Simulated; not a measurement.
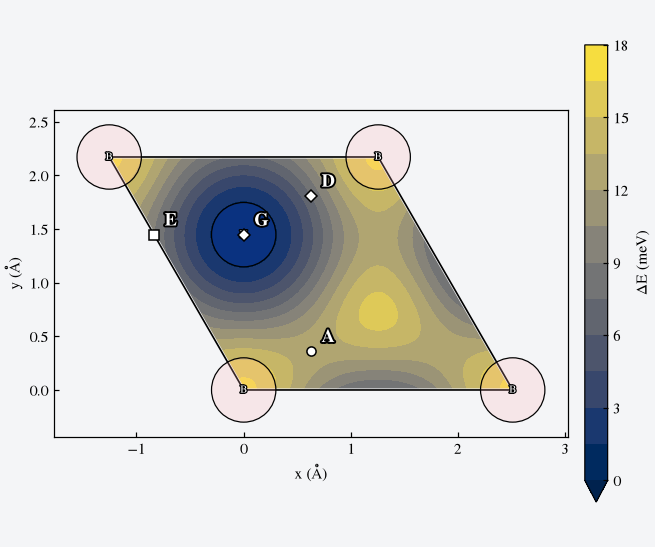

Se on a two-dimensional sheet of BN of the honeycomb type (8 atoms of substrate and one adsorbate in a 2 × 2 cell). Se is moved over the surface cell; relaxed at each place: the height of the adsorbate's atoms; substrate rigid; the origin of the map has the adsorbate above B1. Places are given modulo a cell vector. The map is drawn in real space over the plane of the surface. The grid has 6 × 6 points; 10 points were computed and 26 follow by symmetry. Places are given in fractions of the 1 × 1 surface cell. Energies: meV, counted from the lowest grid point. Method: DFT PBE+D3(BJ), scalar-relativistic, plane waves, PAW. Settings: cutoff 420 eV, k-mesh 6×6×1, gaussian smearing 0.05 eV, spin-polarised.

In the figure: filled contours, labelled circles for the atoms of the top layer, the outline of one cell of the plane, lettered points. Between grid points the surface is interpolated.

### Is A the lowest point of the computed grid?

No. A lies 12.7 meV above the lowest grid point, which is at the top site over a surface N atom, (2/6, 4/6) of the cell vectors.

### Rank the lettered points by energy, lowest first.

G (0.0 meV), D (7.4 meV), E (9.0 meV), A (12.7 meV).

PAW datasets: the set soft_1.

The run behind this (9 atoms in its input) took 70 min of wall time on one thread of Arm Neoverse N1. Launch command: `dft run input.yaml --threads 1 --pin off --max-ram 3072MiB --backend cpu --events-out ev --progress --plain --runs-dir out`. The host was shared, and the program was a development build.
